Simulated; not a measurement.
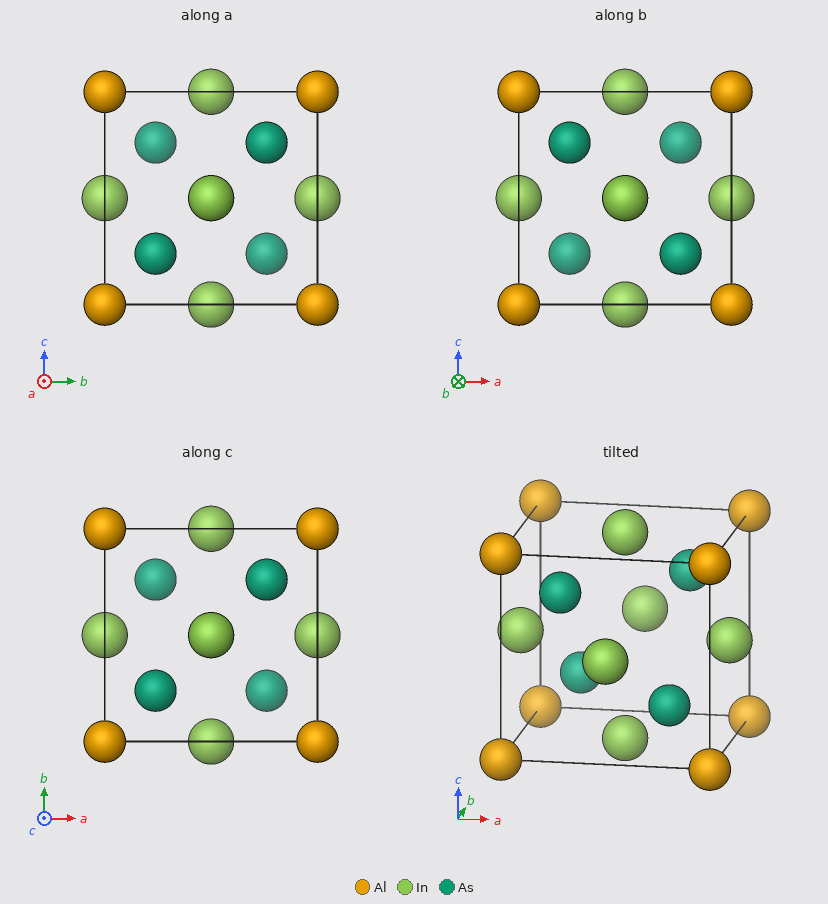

The figure gives a spheres-only picture of the atoms, viewed along the a axis, along the b axis, along the c axis and slightly off an axis. Atoms at the boundary of the conventional unit cell (the box) are drawn once for each face, edge or corner they touch.

Lattice parameters: a = 6.066 Å, b = 6.066 Å, c = 6.066 Å, α = 90.00°, β = 90.00°, γ = 90.00°.

Set out the cell and atoms as a table of Wyckoff sites, with free fractional coordinates to two decimals.

Space group P-43m (No. 215).
```
atom  site     x     y     z
  Al    1a  0.00  0.00  0.00
  In    3c  0.50  0.50  0.00
  As    4e  0.76  0.76  0.76
```

Origin of the cell: a structure type filled with these elements by a generator (whether the compound takes this form wasn't checked). Atoms and cell were optimised with the program, DFT PBE, scalar-relativistic, plane waves, PAW.

Time and hardware: the PBE cell relaxation behind this (8 atoms in its input) took 36 s of wall time on 4 threads of Arm Neoverse V1, with a peak memory of 0.74 GiB. The host was shared, so the time is rough. The program was a development build.
